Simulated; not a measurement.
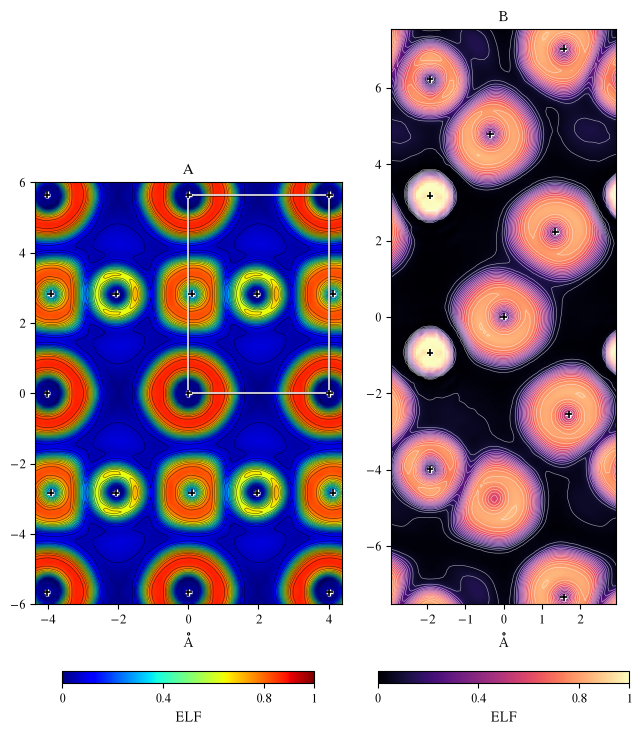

The electron localisation function of 2 systems, each on a plane through atoms (crosses mark nuclei in the plane).

All numbers below come from an electronic-structure code, DFT, PBE, plane-wave PAW, default files, with spin-orbit coupling.

System 1: LiNbO₃, the (100) plane of the conventional cell. Space group R-3.

System 2: BaTiO₃, the (110) plane of the conventional cell. Space group P4mm; computed pressure about 3 GPa in this cell.

```yaml
crystal:
  lattice:
    - [3.99980, 0.00000, 0.00000]
    - [0.00000, 3.99980, 0.00000]
    - [0.00000, 0.00000, 4.01800]
  atoms:
    - { symbol: Ba, position: [0.00000, 0.00000, 0.99703] }
    - { symbol: Ti, position: [0.50000, 0.50000, 0.48265] }
    - { symbol: O, position: [0.50000, 0.50000, 0.02227] }
    - { symbol: O, position: [0.50000, 0.00000, 0.51302] }
    - { symbol: O, position: [0.00000, 0.50000, 0.51302] }
```

> Which map belongs to which system?

Panel A is system 2, BaTiO₃: the plane holds Ba, Ti and O. Ti–O (1.85 Å): the ELF peaks at about 0.80 in the valence shell of O, 0.6 Å from its nucleus, and is about 0.25 at the midpoint (no shared electron pair shows on this line). Panel B is system 1, LiNbO₃: the plane holds Li, Nb and O. Li–O (2.15 Å): the ELF peaks at about 0.85 in the valence shell of O, 0.6 Å from its nucleus, and falls to about 0 next to Li: a largely ionic contact.

Timing: of two timed runs behind this (inputs of 5 to 10 atoms), the shorter needed 32 s of wall time and the longer 78 s, on 1 to 4 threads of Intel Xeon Platinum 8488C (Sapphire Rapids). Launch command of the longer: `dft run input.yaml --threads 1 --pin off --max-ram 3072MiB --backend cpu --events-out ev --progress --plain --runs-dir out`. The hosts were shared, so the times are rough. The program was a development build.
